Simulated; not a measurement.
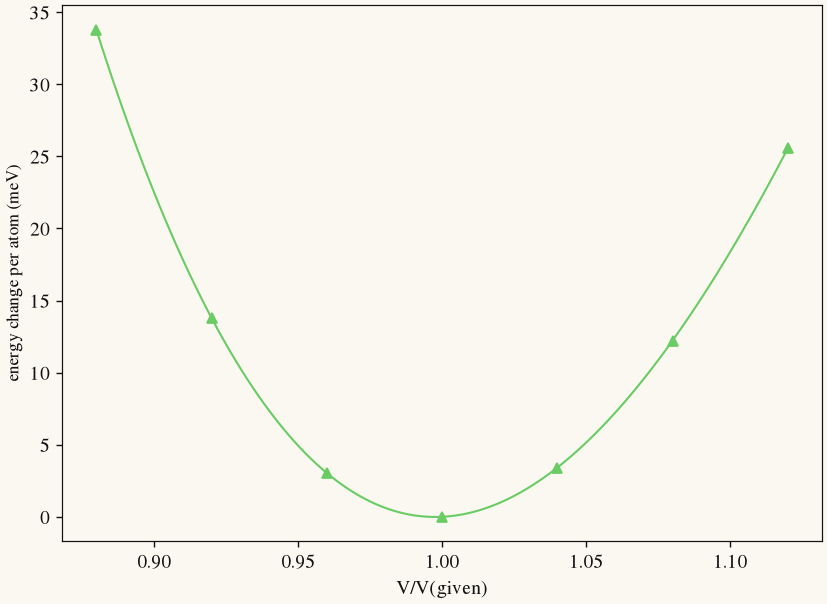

The plot gives the computed energy change per atom against V/V(given).

Calculation: plane-wave DFT, scalar-relativistic PAW made under PBE with cores redone for the functional, no dispersion; the given relaxed cell is scaled uniformly, energy at zero smearing counts from the unscaled cell, pressure at the given Fermi-Dirac smearing is positive in compression. Level: PBE, no spin polarisation.

### For which of these solids was it computed?
A. Be, Fd-3m (No. 227), 14.7 Å³/atom
B. Ga, C2/c (No. 15), 19.2 Å³/atom
C. Pt, P6/mmm (No. 191), 16.0 Å³/atom

A, Be: energy change per atom from 0.00 meV to 33.78 meV, V0 14.66 Å³/atom, B0 44.2 GPa. The others give: Ga, energy change per atom from 0.00 meV to 52.65 meV, V0 19.15 Å³/atom, B0 49.1 GPa; Pt, energy change per atom from 0 meV to 218 meV, V0 16.02 Å³/atom, B0 234 GPa.

For Ga, limits of the calculation: bonds stretch with the cell, so the curve is stiffer than the relaxed crystal.

Cost: 21 timed runs behind this (PBE equation of state; inputs of 2 to 3 atoms) needed 1.9 to 35 s of wall time each (median 9 s), on one thread of Intel Xeon Platinum 8259CL (Skylake/Cascade Lake). The hosts were shared, so the times are rough. The program was a development build.
